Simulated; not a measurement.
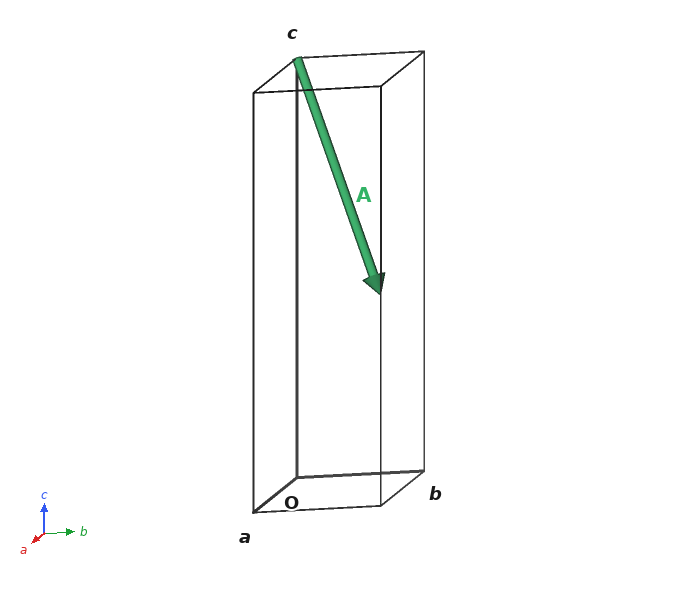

Crystal: Pt, coordinates from a relaxation with DFT r2SCAN, scalar-relativistic, plane waves, PAW; the starting structure was generated, so it need not be a known form of this composition. The arrow starts at a corner of the unit cell and ends on its surface; where a tip isn't a corner, dashed lines run from it parallel to the axes. All values are computed from the atomic coordinates in the standard setting (tolerance 0.002 Å).

a = 2.757 Å, b = 2.757 Å, c = 9.320 Å, α = 90.00°, β = 90.00°, γ = 120.00°.

### Index the direction.

Arrow A runs from (0, 0, 1) to (1, 1, 1/2), so [2 2 −1], in four indices [2 2 −4 −3].

### How long is the vector ua + vb + wc?

10.829 Å.

Time and hardware: the r2SCAN cell relaxation behind this (4 atoms in its input) took 3 min of wall time on one thread (processor not recorded). The program was a development build.
